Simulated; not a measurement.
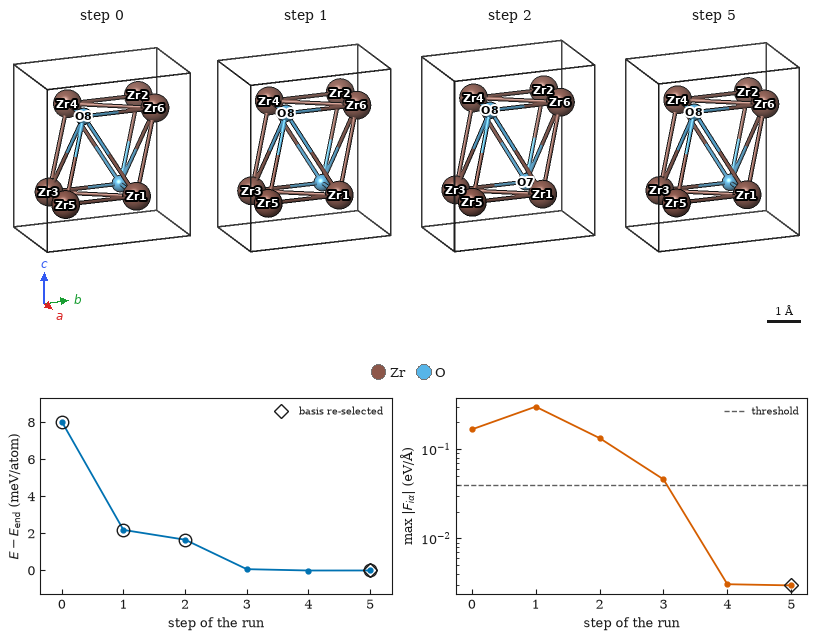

Frames of a relaxation of crystalline Zr3O (built on the Ni3Sn (D0 type) (coarse preliminary run), marked on the history of the run. A ball-and-stick model of the cell of the calculation, seen slightly off an axis.

Case: Ni3Sn (D0_19) type (P6_3/mmc, No. 194).

Theory: DFT r2SCAN, scalar-relativistic, plane waves, PAW.

Input file:
```yaml
crystal:
  lattice:
    - [5.7407476139, 0.0, 0.0]
    - [-2.870373807, 4.9716332704, 0.0]
    - [0.0, 0.0, 5.0169999516]
  atoms:
    - { symbol: Zr, position: [0.8316324071, 0.6632648142, 0.25] }
    - { symbol: Zr, position: [0.1683675929, 0.8316324071, 0.75] }
    - { symbol: Zr, position: [0.3367351858, 0.1683675929, 0.25] }
    - { symbol: Zr, position: [0.1683675929, 0.3367351858, 0.75] }
    - { symbol: Zr, position: [0.8316324071, 0.1683675929, 0.25] }
    - { symbol: Zr, position: [0.6632648142, 0.8316324071, 0.75] }
    - { symbol: O, position: [0.3333333333, 0.6666666667, 0.25] }
    - { symbol: O, position: [0.6666666667, 0.3333333333, 0.75] }
basis:
  ecutwfc: 500
kpoints:
  mp_grid: { grid: [6, 6, 4] }
hamiltonian:
  xc: r2scan
scf:
  occupations: { method: gaussian, width: 0.1 }
  lower_state_search: "off"
output:
  forces: true
  stress: true
  eigenvalues: true
relax:
  adjacent_minimum: "off"
  f_tol: 0.04
  max_steps: 70
  cell: { stress_tol: 0.4 }
```

Launched with:
```bash
dft run input.yaml --threads 1 --pin off --max-ram 3072MiB --backend cpu --events-out ev --progress --plain --runs-dir out
```

What happens along the run?

Answer. After 4 accepted moves (5 points after the start) the energy has fallen by 8.0 meV per atom. Largest force component: 0.17 eV/Å at the start, 0.003 eV/Å at the end. Pressure: −0.76 GPa at the start and −0.01 GPa at the end. The SCF was repeated once at an unchanged geometry on a basis and grid sized afresh for the cell, which shifted the energy by less than 0.05 meV per atom at most. The largest moves relative to the cell, 0.024 Å, are those of Zr1, Zr2, Zr3, Zr4, Zr5 and Zr6. Zr5 goes along [1 −1 0]. O stays in place. The drawn cell changes as follows: a = b 5.741 → 5.636 Å (−1.8 %), c 5.017 → 5.180 Å (+3.2 %); the volume changes by −0.5 %. Among the contacts that change: Zr1–Zr3 2.900 → 2.806 Å, Zr1–O8 2.997 → 3.062 Å, Zr1–O7 2.870 → 2.818 Å, Zr1–Zr2 3.016 → 3.055 Å. The space group stays P6_3/mmc (No. 194). Energy changes below include the shifts from bases selected anew. From step 0 to 1: Zr atoms move most (0.03 Å), volume −1.7 %, energy −5.9 meV per atom. From step 1 to 2: volume +2.0 %, energy −0.5 meV per atom. From step 2 to 5: volume −0.8 %, energy −1.7 meV per atom.

| step | E − E(0), meV/atom | largest force component, eV/Å | pressure, GPa | volume, Å³/atom | note |
| --- | --- | --- | --- | --- | --- |
| 0 | 0.00 | 0.1672 | -0.76 | 17.899 |  |
| 1 | -5.85 | 0.3009 | 1.20 | 17.599 |  |
| 2 | -6.38 | 0.1337 | -0.60 | 17.956 |  |
| 3 | -7.97 | 0.0461 | -0.10 | 17.821 |  |
| 4 | -8.04 | 0.0031 | -0.01 | 17.812 |  |
| 5 | -8.04 | 0.0030 | -0.01 | 17.812 | same geometry, new basis |

Run time: a run of the r2SCAN cell relaxation behind this (8 atoms in its input) took 2.4 min of wall time on one thread of Arm Neoverse V1, with a peak memory of 0.82 GiB. The host was shared, so the time is rough. The program was a development build.
